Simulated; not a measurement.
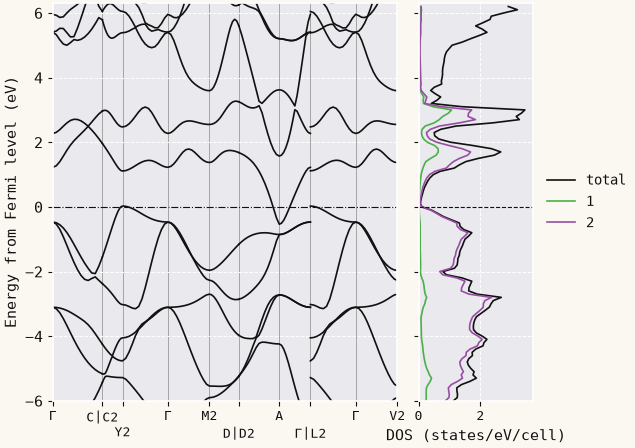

Band structure and density of states. Energies are counted from the Fermi level. The partial curves are projected on Löwdin-orthogonalised atomic shells; they sum to less than the total at higher energies, where shells without a projector contribute.

The material is CdS₂, space group C2/m (No. 12), 3 atoms in the cell.

Level of theory: DFT LDA, scalar-relativistic, plane waves, PAW, no spin polarisation, 14×14×10 k mesh, 420 eV cutoff, Gaussian smearing of 0.1 eV.

### Assign each number in the legend. The candidates: Cd, S.

1 is Cd; 2 is S.

### Metal, semiconductor or insulator?

A metal: bands cross the Fermi level along this path.

The structure is an invented one, so it need not be a known or stable phase.

Timing: the LDA single point behind this (3 atoms in its input) needed 96 s of wall time on one thread of Intel Xeon Platinum 8375C (Ice Lake), with a peak memory of 1.2 GiB. The host was shared, so the time is rough. The program was a development build.
